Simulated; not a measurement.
# Two runs on B₅N

System: B₅N (6 atoms in the cell).
Method of run 1: DFT PBE, scalar-relativistic, plane waves, PAW, spin-polarised.

The structure was made by a generator, so it may or may not be a known phase. Text and figures count atoms from 1; the logs count them from 0 in places.

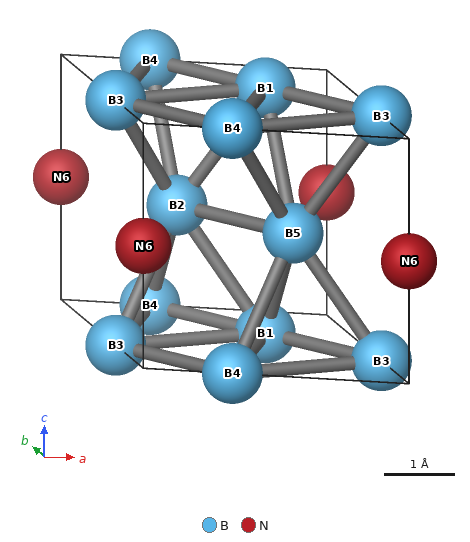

Fig. 1: The structure as given in the input (ball-and-stick view of the cell of the calculation, seen slightly off an axis; atoms are numbered from 1 in the order of the input). An atom can appear more than once, as a periodic image.

Input file, run 1:
```yaml
crystal:
  lattice:
    - [3.92027746, 0.0, 0.0]
    - [-1.96013873, 3.39505987, 0.0]
    - [0.0, 0.0, 3.66360871]
  atoms:
    - { symbol: B, position: [0.66478544, 0.66478544, 0.0] }
    - { symbol: B, position: [0.33333333, 0.66666667, 0.5] }
    - { symbol: B, position: [0.0, 0.33521456, 0.0] }
    - { symbol: B, position: [0.33521456, 0.0, 0.0] }
    - { symbol: B, position: [0.66666667, 0.33333333, 0.5] }
    - { symbol: "N", position: [0.0, 0.0, 0.5], spin: 1.0 }
basis:
  ecutwfc: 420
kpoints:
  mp_grid: { grid: [6, 6, 6] }
hamiltonian:
  xc: pbe
scf:
  occupations: { method: gaussian, width: 0.1 }
  lower_state_search: "off"
output:
  forces: true
  stress: true
  eigenvalues: true
  populations: true
magnetization:
  spin_polarized: true
```

Launched with:
```bash
dft run input.yaml --threads 1 --pin off --max-ram 2560MiB --backend cpu --events-out ev --progress --plain --runs-dir out
```

Hardware: 1 thread of Arm Neoverse V1, 24 GiB of memory available, shared host.

Output, shortened to warnings, some set-up lines, iterations and results (run 1):
```
WARN: the starting moments were not kept: the SCF closed with an absolute magnetisation of 1.1e-5 μB, where they sum to 1 μB in size (1 site). That is at most 0.1 of that sum. Measured as dr2_m measures the in/out step, that magnetisation stands 1.2e-11 eV from none, at or under the dr2_threshold of 1.0e-7 eV: it is no larger than a step whose dr2_m would equal this threshold. The system may hold …
Basis set: ecut = 420 eV, 961 PW (Γ), exchange–correlation on 54×54×50 points (8 copies of the dense FFT grid, shifted against one another)
Symmetry: 12 space group operations
k-points: 28 of 216 (time reversal used)
Initial density: superposition of atomic densities (chi_scale 0.1, normalization cell, long waves kept (reshape's long-wave potential 0.05 eV rms))
[...]
SCF iter   1: F=—  HF=-1150.303393 eV  |F-HF|=—  |Δ(HF+E_count)|=         —  Δρ=4.64e-2 (↑4.64e-2 ↓1.39e-2)  dr2=2.31e0  dr2_m=1.98e-1  M=0.261 μB ∫|m|=0.439 μB  β_m=0.30  …
SCF iter   2: F=—  HF=-1150.043180 eV  |F-HF|=—  |Δ(HF+E_count)|=   2.60e-1  Δρ=2.10e-2 (↑2.10e-2 ↓1.75e-2)  dr2=2.73e-1  dr2_m=1.17e-1  M=0.208 μB ∫|m|=0.396 μB  β_m=0.30  …
SCF iter   3: F=—  HF=-1150.026581 eV  |F-HF|=—  |Δ(HF+E_count)|=   1.66e-2  Δρ=1.49e-2 (↑1.46e-2 ↓1.49e-2)  dr2=6.81e-2  dr2_m=7.94e-2  M=0.174 μB ∫|m|=0.338 μB  β_m=0.30  …
SCF iter   4: F=—  HF=-1150.037717 eV  |F-HF|=—  |Δ(HF+E_count)|=   1.11e-2  Δρ=1.16e-2 (↑1.16e-2 ↓1.11e-2)  dr2=4.17e-3  dr2_m=5.64e-2  M=0.146 μB ∫|m|=0.283 μB  β_m=0.30  …
SCF iter   5: F=—  HF=-1150.054989 eV  |F-HF|=—  |Δ(HF+E_count)|=   1.73e-2  Δρ=9.40e-3 (↑9.35e-3 ↓9.40e-3)  dr2=4.33e-4  dr2_m=3.91e-2  M=0.126 μB ∫|m|=0.238 μB  β_m=0.30  …
[... 8 lines ...]
SCF iter  14: F=-1150.094263 eV  HF=-1150.094263 eV  |F-HF|=1.32e-7  |Δ(HF+E_count)|=   4.26e-6  Δρ=1.37e-5 (↑1.37e-5 ↓1.29e-5)  dr2=4.04e-9  dr2_m=7.84e-8  M=-0.001 μB …
SCF iter  15: F=-1150.094263 eV  HF=-1150.094263 eV  |F-HF|=5.57e-9  |Δ(HF+E_count)|=   2.08e-7  Δρ=3.15e-6 (↑2.78e-6 ↓3.15e-6)  dr2=1.21e-9  dr2_m=3.63e-9  M=-0.000 μB …
SCF iter  16: F=-1150.094263 eV  HF=-1150.094263 eV  |F-HF|=7.59e-11  |Δ(HF+E_count)|=   1.08e-8  Δρ=9.90e-7 (↑9.90e-7 ↓8.07e-7)  dr2=7.39e-10  dr2_m=2.46e-10  M=-0.000 μB …
SCF iter  17: F=-1150.094263 eV  HF=-1150.094263 eV  |F-HF|=2.50e-12  |Δ(HF+E_count)|=  4.57e-10  Δρ=2.62e-7 (↑2.31e-7 ↓2.62e-7)  dr2=4.78e-11  dr2_m=1.99e-11  M=-0.000 μB …
SCF 1 converged in 17 iterations: F = -1150.094263 eV  dr2 = 4.78e-11
SCF converged after 17 iterations
Magnetization: -0.0000 μB (10.0000 up, 10.0000 down)
Absolute magnetization: 0.0000 μB (∫|ρ↑−ρ↓|, with the PAW one-centre terms)
Spin contamination: 0.0000 ħ² per cell (⟨S²⟩ above its minimum at these occupations)
Per-site moments (μB) at R_I (Å): [(-1.3789995163166554e-6, 0.927303652614374), (-1.618795494292933e-6, 0.927303652614374), (-1.3789995162989056e-6, 0.927303652614374), (-1.3789995163586052e-6, 0.9273036526143741), (-1.6187954943009362e-6, 0.927303652614374), (-7.420638083265155e-7, …
Free energy (F): -1150.094263 eV
Harris-Foulkes:  -1150.094263 eV  (|F-HF|=2.50e-12)
Internal energy: -1150.082566 eV  (E = F + TS)
E sigma→0 (E₀):  -1150.088415 eV
Entropy (-TS):   -0.011697 eV (-1.949 meV/atom)
Fermi energy:    9.217081 eV
--- Per-component energies (eV) ---
  E_band       = 54.051430
  E_kinetic    = 322.269110
  E_local      = -205.148383  (includes V_loc(G=0)·N_el)
  E_nonlocal   = 108.227619
  E_hartree    = 53.565633
  E_xc         = -207.477478
  E_vxc        = -250.049630  (∫ρ·V_xc dr)
  E_paw        = -516.186786  (= ΣΔE_a)
  E_vpaw       = -28.378689  (= ΣTr[D̂ρ^β])
  E_aug_tail   = 0.000069  (compensation charges beyond the density's cutoff)
  E_ewald      = -705.332350
  E_smearing   = -0.011697  (= −TS)
  E_closure    = -0.000000  (closes the sum)
  Σ components = -1150.094263   (vs F -1150.094263, Δ=0.00e0)
--- Forces (eV/Å), atoms counted from 1 ---
  atom   1  B     -0.42749672    -0.74044604     0.00000000
  atom   2  B      0.00000000    -0.00000000     0.00000000
  atom   3  B     -0.42749672     0.74044604     0.00000000
  atom   4  B      0.85499344    -0.00000000     0.00000000
  atom   5  B      0.00000000     0.00000000     0.00000000
  atom   6  N     -0.00000000     0.00000000     0.00000000
  max |Σ_I F_I| component: 7.40e-17 eV/Å
--- Stress (GPa, compression-positive) ---
      -34.700616      -0.000000       0.000000
        0.000000     -34.700616       0.000000
        0.000000       0.000000     -36.377145
  P = ⅓ Tr σ = -35.2595 GPa (-352.595 kbar)
--- Löwdin populations: 6 sites ---
  site symbol       q [e]    m [muB]
     0      B      2.9260    -0.0000
     1      B      2.9240    -0.0000
     2      B      2.9260    -0.0000
     3      B      2.9260    -0.0000
     4      B      2.9240    -0.0000
     5      N      5.2579    -0.0000
  spilling = 0.005812 (of n_electrons = 20.000000)
```

The input of run 2 differs as follows (lines with − go, lines with + come):
```diff
-    - { symbol: "N", position: [0.0, 0.0, 0.5], spin: 1.0 }
+    - { symbol: "N", position: [0.0, 0.0, 0.5] }
-  populations: true
-magnetization:
-  spin_polarized: true
```

What does this change do to the results?

The energy is the same within 0.01 meV per atom. The SCF takes 6 iterations against 17. On the same kind of shared host run 2 took about 0.2 times as long. The two runs start from different initial densities, which also moves the count.

Output, shortened to warnings, some set-up lines, iterations and results (run 2):
```
Basis set: ecut = 420 eV, 961 PW (Γ), exchange–correlation on 54×54×50 points (8 copies of the dense FFT grid, shifted against one another)
Symmetry: 12 space group operations
k-points: 28 of 216 (time reversal used)
Initial density: superposition of atomic densities (neutral atoms: chi_scale 0, normalization atom), corrected by the library's trained network
[...]
SCF iter   1: F=—  HF=-1150.103755 eV  |F-HF|=—  |Δ(HF+E_count)|=         —  Δρ=9.20e-3  dr2=5.01e-2  ethr=1.77e-3  ⟨swp⟩=4.2  Hψ=2013  notcnv=0
SCF iter   2: F=—  HF=-1150.098823 eV  |F-HF|=—  |Δ(HF+E_count)|=   4.93e-3  Δρ=6.21e-3  dr2=2.66e-2  ethr=2.51e-4  ⟨swp⟩=1.0  Hψ=672  notcnv=0
SCF iter   3: F=—  HF=-1150.094223 eV  |F-HF|=—  |Δ(HF+E_count)|=   4.60e-3  Δρ=4.98e-4  dr2=1.16e-4  ethr=1.33e-4  ⟨swp⟩=2.1  Hψ=582  notcnv=0
SCF iter   4: F=—  HF=-1150.094219 eV  |F-HF|=—  |Δ(HF+E_count)|=   3.41e-6  Δρ=1.77e-4  dr2=2.38e-5  ethr=5.82e-7  ⟨swp⟩=2.1  Hψ=649  notcnv=0
SCF iter   5: F=—  HF=-1150.094263 eV  |F-HF|=—  |Δ(HF+E_count)|=   4.34e-5  Δρ=4.19e-5  dr2=4.85e-7  ethr=1.19e-7  ⟨swp⟩=2.0  Hψ=617  notcnv=0
SCF iter   6: F=-1150.094263 eV  HF=-1150.094263 eV  |F-HF|=1.07e-8  |Δ(HF+E_count)|=   1.59e-7  Δρ=8.96e-6  dr2=1.50e-8  ethr=5.00e-10  ⟨swp⟩=6.2  Hψ=1690  notcnv=0
SCF 1 converged in 6 iterations: F = -1150.094263 eV  dr2 = 1.50e-8
SCF converged after 6 iterations
Free energy (F): -1150.094263 eV
Harris-Foulkes:  -1150.094263 eV  (|F-HF|=1.07e-8)
Internal energy: -1150.082566 eV  (E = F + TS)
E sigma→0 (E₀):  -1150.088414 eV
Entropy (-TS):   -0.011697 eV (-1.949 meV/atom)
Fermi energy:    9.217091 eV
--- Per-component energies (eV) ---
  E_band       = 54.051599
  E_kinetic    = 322.268950
  E_local      = -205.147705  (includes V_loc(G=0)·N_el)
  E_nonlocal   = 108.227496
  E_hartree    = 53.565159
  E_xc         = -207.477461
  E_vxc        = -250.049610  (∫ρ·V_xc dr)
  E_paw        = -516.186724  (= ΣΔE_a)
  E_vpaw       = -28.378594  (= ΣTr[D̂ρ^β])
  E_aug_tail   = 0.000069  (compensation charges beyond the density's cutoff)
  E_ewald      = -705.332350
  E_smearing   = -0.011697  (= −TS)
  E_closure    = -0.000000  (closes the sum)
  Σ components = -1150.094263   (vs F -1150.094263, Δ=0.00e0)
--- Forces (eV/Å), atoms counted from 1 ---
  atom   1  B     -0.42749857    -0.74044925     0.00000000
  atom   2  B     -0.00000000    -0.00000000     0.00000000
  atom   3  B     -0.42749857     0.74044925     0.00000000
  atom   4  B      0.85499715     0.00000000     0.00000000
  atom   5  B     -0.00000000     0.00000000     0.00000000
  atom   6  N     -0.00000000     0.00000000     0.00000000
  max |Σ_I F_I| component: 5.92e-16 eV/Å
--- Stress (GPa, compression-positive) ---
      -34.700655      -0.000000       0.000000
        0.000000     -34.700655       0.000000
        0.000000       0.000000     -36.377297
  P = ⅓ Tr σ = -35.2595 GPa (-352.595 kbar)
```

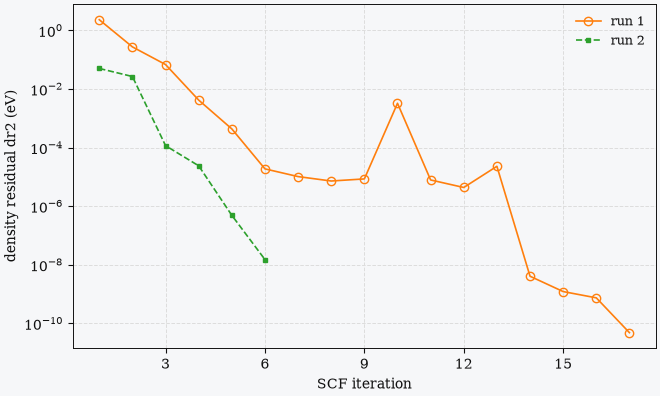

Fig. 2: Convergence of the two runs: density residual dr2 against the SCF iteration. Run 1 takes 17 iterations in all, and run 2 takes 6.

The two runs side by side:

| quantity | run 1 | run 2 |
| --- | --- | --- |
| outcome | converged | converged |
| free energy per atom (eV) | −191.6824 | −191.6824 |
| energy per atom, smearing taken to zero (eV) | −191.6814 | −191.6814 |
| gap on the mesh (eV) | 0.00 | 0.00 |
| net moment of the cell (μB) | 0.00 | – |
| absolute moment of the cell (μB) | 0.00 | – |
| pressure (GPa) | −35.26 | −35.26 |
| largest force (eV/Å) | 0.855 | 0.855 |
| SCF iterations | 17 | 6 |
| irreducible k-points | 28 | 28 |
| plane waves at Γ | 961 | 961 |
| wall time (shared host) | 11 s | 2.2 s |

For both runs: The cell is under a tension of 35 GPa at this level, so it is not at its volume of zero pressure. For run 1: Warnings: starting moments were lost or changed.
